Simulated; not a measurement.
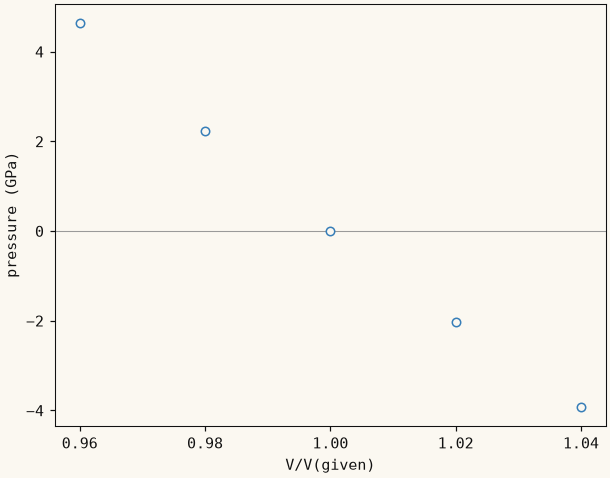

The plot gives the computed pressure against V/V(given) for H, space group Fm-3m (No. 225).

Cell as given: a = 1.615 Å, b = 1.615 Å, c = 1.615 Å, α = 60.00°, β = 60.00°, γ = 60.00°; 1 atom.

Method: periodic Kohn-Sham DFT of a crystal at fixed atoms, scaled to the stated factor times the given cell; pressure positive in compression. Level: PBE.

- method: frozen-core PAW
- relativity: scalar
- k mesh: 20×20×20
- occupations: Fermi–Dirac
- smearing width: 0.05 eV
- wave cutoff: 420 eV
- PAW set: soft_2

V(given) is 2.98 Å³/atom.

Q: Read off the course of the pressure.

A: It falls from 4.643 GPa at V/V(given) 0.96 to −3.922 GPa at 1.04, and changes sign near 1.00.

Q: What does the calculation give for the volume at zero pressure from a fit of the pressures?

A: 2.98 Å³/atom.

Time and hardware: 5 timed runs behind this took 0.68 to 1.8 s of wall time each (median 0.77 s), on one thread of Arm Neoverse V2. The hosts were shared, so the times are rough. The program was a development build.
